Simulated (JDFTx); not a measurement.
CuO: geometry relaxation (part 2 of 2)

The same run, continued: CuO (2 atoms in the cell); Kohn-Sham DFT of a periodic cell, PBE, SG15-PBE-1.2, no spin polarisation (JDFTx 1.7.0 (patched build)); cutoff 1360.57 eV, 6×6×5 k-mesh, fermi-dirac of 0.05 eV. The structure was built on a prototype by a generator; it need not be a known phase.

### The program's output, continued
```
# Forces in Cartesian coordinates:
force Cu  -0.000000000000000  -0.000000000000000   0.000000000000000 1
force O   0.000000000000000  -0.000000000000000   0.000000000000000 1

# Energy components:
   Eewald =     -128.1121812200415775
       EH =       62.4946891815951275
     Eloc =     -144.0345682234430740
      Enl =      -62.7929454256777078
      Exc =      -20.9122455941561647
       KE =       94.8337507332267364
-------------------------------------
     Etot =     -198.5235005484966564
       TS =        0.0005965468686256
-------------------------------------
        F =     -198.5240970953652777

LatticeMinimize: Iter:   2  F: -198.524097095365278  |grad|_K:  2.453e-03  alpha:  1.000e+00  linmin: -4.505e-01

-------- Electronic minimization -----------
Will mix electronic density at each iteration.
	FillingsUpdate:  mu: +0.485348749  nElectrons: 25.000000
	FillingsUpdate:  mu: +0.455017803  nElectrons: 25.000000
SCF: Cycle:  0   F: -198.510097833416580   dF: +3.079e-03   |Residual|: 1.486e-01   |deigs|: 5.475e-04
	FillingsUpdate:  mu: +0.478451683  nElectrons: 25.000000
SCF: Cycle:  1   F: -198.514099520776625   dF: -4.002e-03   |Residual|: 8.288e-02   |deigs|: 3.567e-02
	FillingsUpdate:  mu: +0.474560194  nElectrons: 25.000000
[... 8 further cycles ...]
SCF: Cycle: 10   F: -198.524139032852190   dF: -4.652e-10   |Residual|: 5.090e-06   |deigs|: 6.312e-07
	FillingsUpdate:  mu: +0.474354997  nElectrons: 25.000000
SCF: Cycle: 11   F: -198.524139033008481   dF: -1.563e-10   |Residual|: 1.531e-06   |deigs|: 8.983e-07
SCF: Converged (|Delta E|<1.000000e-09 for 2 iters).

Setting wave functions to eigenvectors of Hamiltonian
# Lattice vectors:
R =
[      5.45854     -2.72927            0  ]
[   2.0396e-10      4.72724            0  ]
[            0            0      5.08478  ]
unit cell volume = 131.207

# Strain tensor in Cartesian coordinates:
[    0.0184077  3.80531e-11            0  ]
[   3.8053e-11    0.0184077            0  ]
[            0            0   -0.0279481  ]

# Stress tensor in Cartesian coordinates [Eh/a0^3]:
[  2.00043e-05  4.22208e-14            0  ]
[  4.22208e-14  2.00043e-05            0  ]
[            0            0  5.58137e-05  ]

# Ionic positions in cartesian coordinates:
ion Cu  -0.000000000000000   0.000000000016974  -0.000000000024301 1
ion O   2.729270468627100   1.575745038878319   2.542389492272817 1

# Forces in Cartesian coordinates:
force Cu  -0.000000000000000  -0.000000000000000   0.000000000000000 1
force O   0.000000000000000   0.000000000000000   0.000000000000000 1

# Energy components:
   Eewald =     -127.4531915910608291
       EH =       62.9198154562525858
     Eloc =     -145.1071970164995264
      Enl =      -62.7907325684747235
      Exc =      -20.9050072705287917
       KE =       94.8127794110674671
-------------------------------------
     Etot =     -198.5235335792438036
       TS =        0.0006054537646853
-------------------------------------
        F =     -198.5241390330084812

LatticeMinimize: Iter:   3  F: -198.524139033008481  |grad|_K:  1.620e-03  alpha:  1.000e+00  linmin:  4.969e-01

-------- Electronic minimization -----------
Will mix electronic density at each iteration.
	FillingsUpdate:  mu: +0.474354997  nElectrons: 25.000000
	FillingsUpdate:  mu: +0.487329899  nElectrons: 25.000000
SCF: Cycle:  0   F: -198.521840996594335   dF: +5.926e-04   |Residual|: 6.052e-02   |deigs|: 8.878e-05
	FillingsUpdate:  mu: +0.478035719  nElectrons: 25.000000
SCF: Cycle:  1   F: -198.522553404645180   dF: -7.124e-04   |Residual|: 3.364e-02   |deigs|: 1.450e-02
	FillingsUpdate:  mu: +0.478937394  nElectrons: 25.000000
[... 7 further cycles ...]
SCF: Cycle:  9   F: -198.524154325881710   dF: -4.077e-10   |Residual|: 4.199e-06   |deigs|: 2.506e-06
	FillingsUpdate:  mu: +0.479023856  nElectrons: 25.000000
SCF: Cycle: 10   F: -198.524154326001081   dF: -1.194e-10   |Residual|: 5.057e-06   |deigs|: 1.068e-06
SCF: Converged (|Delta E|<1.000000e-09 for 2 iters).

Setting wave functions to eigenvectors of Hamiltonian
# Lattice vectors:
R =
[      5.45155     -2.72577            0  ]
[  1.88942e-10      4.72118            0  ]
[            0            0      5.06634  ]
unit cell volume = 130.396

# Strain tensor in Cartesian coordinates:
[    0.0171034  3.52514e-11            0  ]
[  3.52513e-11    0.0171034            0  ]
[            0            0    -0.031474  ]

# Stress tensor in Cartesian coordinates [Eh/a0^3]:
[ -8.22162e-06 -1.73079e-14            0  ]
[ -1.73079e-14 -8.22162e-06            0  ]
[            0            0    3.268e-07  ]

# Ionic positions in cartesian coordinates:
ion Cu  -0.000000000000000   0.000000000016952  -0.000000000024213 1
ion O   2.725774785550425   1.573726805306915   2.533167757328837 1

# Forces in Cartesian coordinates:
force Cu   0.000000000000000   0.000000000000000   0.000000000000000 1
force O   0.000000000000000  -0.000000000000000  -0.000000000000000 1

# Energy components:
   Eewald =     -127.7069083708905879
       EH =       62.7654072769876734
     Eloc =     -144.7046779885931755
      Enl =      -62.7923837801865830
      Exc =      -20.9085683051171110
       KE =       94.8235807959947010
-------------------------------------
     Etot =     -198.5235503718050722
       TS =        0.0006039541960213
-------------------------------------
        F =     -198.5241543260010815

LatticeMinimize: Iter:   4  F: -198.524154326001081  |grad|_K:  2.993e-04  alpha:  1.000e+00  linmin:  4.215e-01

-------- Electronic minimization -----------
Will mix electronic density at each iteration.
	FillingsUpdate:  mu: +0.479023856  nElectrons: 25.000000
	FillingsUpdate:  mu: +0.477109198  nElectrons: 25.000000
SCF: Cycle:  0   F: -198.524104189013627   dF: -2.281e-07   |Residual|: 9.120e-03   |deigs|: 2.460e-06
	FillingsUpdate:  mu: +0.478505844  nElectrons: 25.000000
SCF: Cycle:  1   F: -198.524120018833315   dF: -1.583e-05   |Residual|: 4.961e-03   |deigs|: 2.137e-03
	FillingsUpdate:  mu: +0.478359478  nElectrons: 25.000000
[... 4 further cycles ...]
SCF: Cycle:  6   F: -198.524155058863556   dF: -5.379e-10   |Residual|: 8.438e-06   |deigs|: 1.719e-06
	FillingsUpdate:  mu: +0.478363665  nElectrons: 25.000000
SCF: Cycle:  7   F: -198.524155058994779   dF: -1.312e-10   |Residual|: 2.721e-06   |deigs|: 1.041e-06
SCF: Converged (|Delta E|<1.000000e-09 for 2 iters).

Setting wave functions to eigenvectors of Hamiltonian
# Lattice vectors:
R =
[      5.45414     -2.72707            0  ]
[   1.9449e-10      4.72343            0  ]
[            0            0      5.06606  ]
unit cell volume = 130.513

# Strain tensor in Cartesian coordinates:
[    0.0175871  3.62864e-11            0  ]
[  3.62863e-11    0.0175871            0  ]
[            0            0   -0.0315264  ]

# Stress tensor in Cartesian coordinates [Eh/a0^3]:
[ -3.18963e-06            0            0  ]
[            0 -3.18963e-06            0  ]
[            0            0  2.80786e-06  ]

# Ionic positions in cartesian coordinates:
ion Cu  -0.000000000000000   0.000000000016960  -0.000000000024212 1
ion O   2.727071109321648   1.574475238187434   2.533030677838573 1

# Forces in Cartesian coordinates:
force Cu   0.000000000000000   0.000000000000000   0.000000000000000 1
force O  -0.000000000000000  -0.000000000000000  -0.000000000000000 1

# Energy components:
   Eewald =     -127.6664978382083717
       EH =       62.7917036086748865
     Eloc =     -144.7707109177414964
      Enl =      -62.7922404547498232
      Exc =      -20.9081410831661465
       KE =       94.8223360899184513
-------------------------------------
     Etot =     -198.5235505952724679
       TS =        0.0006044637222984
-------------------------------------
        F =     -198.5241550589947792

LatticeMinimize: Iter:   5  F: -198.524155058994779  |grad|_K:  1.368e-04  alpha:  1.000e+00  linmin: -8.886e-01

-------- Electronic minimization -----------
Will mix electronic density at each iteration.
	FillingsUpdate:  mu: +0.478363665  nElectrons: 25.000000
	FillingsUpdate:  mu: +0.477746775  nElectrons: 25.000000
SCF: Cycle:  0   F: -198.524149214790299   dF: -1.762e-05   |Residual|: 3.852e-03   |deigs|: 1.134e-06
	FillingsUpdate:  mu: +0.478194913  nElectrons: 25.000000
SCF: Cycle:  1   F: -198.524151751948096   dF: -2.537e-06   |Residual|: 1.799e-03   |deigs|: 6.793e-04
	FillingsUpdate:  mu: +0.478160052  nElectrons: 25.000000
[... 4 further cycles ...]
SCF: Cycle:  6   F: -198.524155264587137   dF: -3.568e-10   |Residual|: 6.196e-06   |deigs|: 1.095e-06
	FillingsUpdate:  mu: +0.478167086  nElectrons: 25.000000
SCF: Cycle:  7   F: -198.524155264727625   dF: -1.405e-10   |Residual|: 2.215e-06   |deigs|: 1.431e-06
SCF: Converged (|Delta E|<1.000000e-09 for 2 iters).

Setting wave functions to eigenvectors of Hamiltonian
# Lattice vectors:
R =
[      5.45552     -2.72776            0  ]
[  1.97451e-10      4.72462            0  ]
[            0            0      5.06489  ]
unit cell volume = 130.549

# Strain tensor in Cartesian coordinates:
[    0.0178448  3.68388e-11            0  ]
[  3.68387e-11    0.0178448            0  ]
[            0            0   -0.0317499  ]

# Stress tensor in Cartesian coordinates [Eh/a0^3]:
[ -1.04009e-06            0            0  ]
[            0 -1.04009e-06            0  ]
[            0            0  1.73762e-06  ]

# Ionic positions in cartesian coordinates:
ion Cu  -0.000000000000000   0.000000000016964  -0.000000000024206 1
ion O   2.727761885168768   1.574874057809917   2.532446097544899 1

# Forces in Cartesian coordinates:
force Cu  -0.000000000000000   0.000000000000000   0.000000000000000 1
force O   0.000000000000000   0.000000000000000   0.000000000000000 1

# Energy components:
   Eewald =     -127.6527089849870436
       EH =       62.8012967818032024
     Eloc =     -144.7939365347173180
      Enl =      -62.7922503711890769
      Exc =      -20.9080455528609583
       KE =       94.8220941107910704
-------------------------------------
     Etot =     -198.5235505511601559
       TS =        0.0006047135674657
-------------------------------------
        F =     -198.5241552647276251

LatticeMinimize: Iter:   6  F: -198.524155264727625  |grad|_K:  5.865e-05  alpha:  1.000e+00  linmin: -9.565e-01
LatticeMinimize: Converged (|Delta F|<1.000000e-06 for 2 iters).

Dumping 'run.eigStats' ...
	eMin: -3.638131 at state 0 ( [ +0.000000 +0.000000 +0.000000 ] spin 0 )
	HOMO: +0.478081 at state 6 ( [ +0.000000 +0.333333 +0.000000 ] spin 0 )
	mu  : +0.478167
	LUMO: +0.478590 at state 5 ( [ +0.000000 +0.166667 +0.400000 ] spin 0 )
	eMax: +1.403728 at state 17 ( [ +0.166667 +0.333333 +0.400000 ] spin 0 )
	HOMO-LUMO gap: +0.000509
	Optical gap  : +0.024776 at state 5 ( [ +0.000000 +0.166667 +0.400000 ] spin 0 )
Done!
```

### Trajectory as extended XYZ (Å, eV, eV/Å), 7 frames, from step=0 to step=6
```
2
Lattice="2.8363 0.0000 0.0000 -1.4182 2.4563 0.0000 0.0000 0.0000 2.7681" Properties=species:S:1:pos:R:3:forces:R:3 step=0 energy=-5402.09529
Cu    0.0000    0.0000    0.0000    0.0000   0.0000   0.0000
O     1.4182    0.8188    1.3841    0.0000   0.0000   0.0000
2
Lattice="2.8404 0.0000 0.0000 -1.4202 2.4599 0.0000 0.0000 0.0000 2.7563" Properties=species:S:1:pos:R:3:forces:R:3 step=1 energy=-5402.10021
Cu    0.0000    0.0000    0.0000    0.0000   0.0000   0.0000
O     1.4202    0.8200    1.3781    0.0000   0.0000   0.0000
2
Lattice="2.8679 0.0000 0.0000 -1.4340 2.4837 0.0000 0.0000 0.0000 2.6894" Properties=species:S:1:pos:R:3:forces:R:3 step=2 energy=-5402.11589
Cu    0.0000    0.0000    0.0000    0.0000   0.0000   0.0000
O     1.4340    0.8279    1.3447    0.0000   0.0000   0.0000
2
Lattice="2.8885 0.0000 0.0000 -1.4443 2.5015 0.0000 0.0000 0.0000 2.6907" Properties=species:S:1:pos:R:3:forces:R:3 step=3 energy=-5402.11703
Cu    0.0000    0.0000    0.0000    0.0000   0.0000   0.0000
O     1.4443    0.8338    1.3454    0.0000   0.0000   0.0000
2
Lattice="2.8848 0.0000 0.0000 -1.4424 2.4983 0.0000 0.0000 0.0000 2.6810" Properties=species:S:1:pos:R:3:forces:R:3 step=4 energy=-5402.11744
Cu    0.0000    0.0000    0.0000    0.0000   0.0000   0.0000
O     1.4424    0.8328    1.3405    0.0000   0.0000   0.0000
2
Lattice="2.8862 0.0000 0.0000 -1.4431 2.4995 0.0000 0.0000 0.0000 2.6808" Properties=species:S:1:pos:R:3:forces:R:3 step=5 energy=-5402.11746
Cu    0.0000    0.0000    0.0000    0.0000   0.0000   0.0000
O     1.4431    0.8332    1.3404    0.0000   0.0000   0.0000
2
Lattice="2.8869 0.0000 0.0000 -1.4435 2.5002 0.0000 0.0000 0.0000 2.6802" Properties=species:S:1:pos:R:3:forces:R:3 step=6 energy=-5402.11747
Cu    0.0000    0.0000    0.0000    0.0000   0.0000   0.0000
O     1.4435    0.8334    1.3401    0.0000   0.0000   0.0000
```

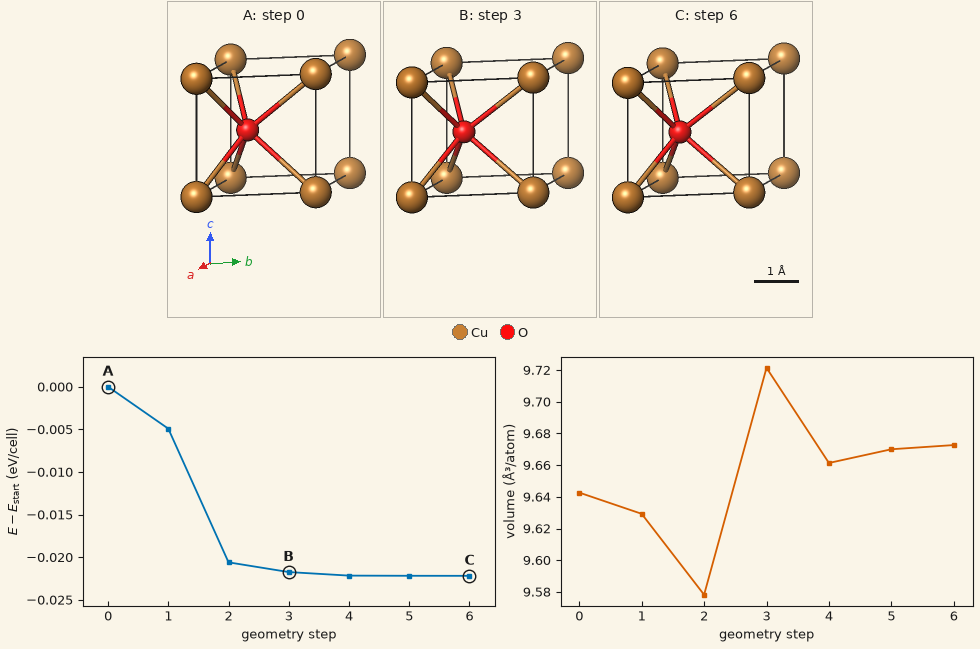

Fig. 1: Frames of the relaxation (ball-and-stick view of the cell of the calculation, seen slightly off an axis) above the curves, on which the letters mark them (steps are counted from 0).

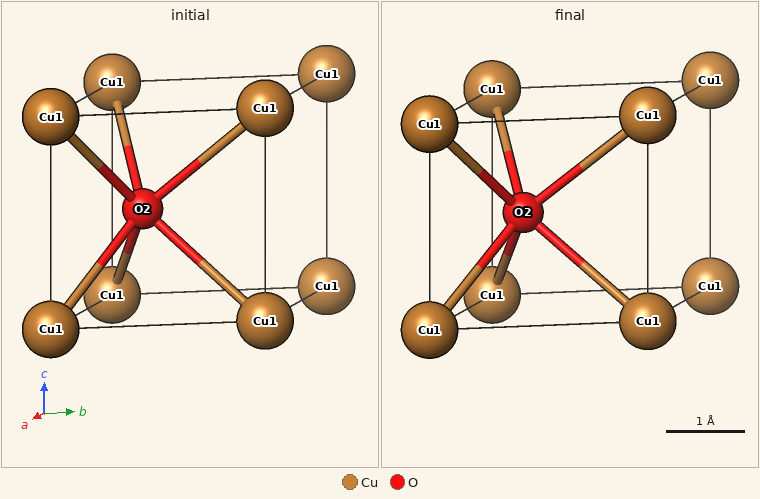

Fig. 2: Before (left) and after (right) the relaxation, at one scale (ball-and-stick view of the cell of the calculation, seen slightly off an axis). No atom moves by more than 0.005 Å relative to the cell. The volume changes by +0.3 %, with a = b 2.836 → 2.887 Å (+1.8 %), c 2.768 → 2.680 Å (−3.2 %). Among the contacts that change: Cu1–O2 2.144 → 2.139 Å. Among the angles that change: Cu1–O2–Cu1 80.4° → 77.6°, O2–Cu1–O2 80.4° → 77.6°, O2–Cu1–O2 82.8° → 84.9°. The space group stays P-6m2 (No. 187). The energy falls by 22.2 meV per cell of the calculation in 6 geometry steps. All forces vanish by symmetry, so only the cell relaxes. (Atoms are counted from 1 in the order of the input.)

The run was set up as follows.

### Input file
```
lattice \
    5.3598776583    -2.6799388197     0.0000000000 \
    0.0000000000     4.6417902158     0.0000000000 \
    0.0000000000     0.0000000000     5.2309750363
coords-type Cartesian
ion Cu     0.0000000000     0.0000000000     0.0000000000 1
ion O      2.6799388323     1.5472634053     2.6154875181 1

ion-species pseudo/Cu.upf
ion-species pseudo/O.upf
elec-cutoff 50 400
elec-ex-corr gga-PBE
kpoint-folding 6 6 5
elec-smearing Fermi 0.0018374661
elec-n-bands 19
electronic-SCF nIterations 100 energyDiffThreshold 1e-09
electronic-minimize nIterations 30 energyDiffThreshold 1e-7
forces-output-coords Cartesian
lattice-minimize nIterations 40 energyDiffThreshold 1e-6

dump-name run.$VAR
dump End Ecomponents EigStats BandEigs Kpoints Forces Stress ElecDensity KEdensity
```

Launch command:
```bash
jdftx -c 1 -i CuO.in -o CuO.out
```

### Key numbers

- outcome: converged
- space group (tolerance 0.01 Å): P-6m2 (187)
- electrons treated: 25
- free energy: −5402.1175 eV
- Fermi energy: 13.012 eV
- gap on the k-point mesh: none (metallic)
- pressure: 0.00 GPa
- final volume: 19.35 Å³
- largest force (length of the vector) at the end: under 0.001 eV/Å
- final cell: a = 2.887 Å, b = 2.887 Å, c = 2.680 Å, α = 90.00°, β = 90.00°, γ = 120.00°
- hardware: 1 thread of Intel Xeon @ 2.90GHz (Ice Lake), 192 GiB of memory available, shared host

### Notes

Points of doubt noted for this run: coarse mesh. The run has no spin polarisation, so a magnetic state may lie lower.
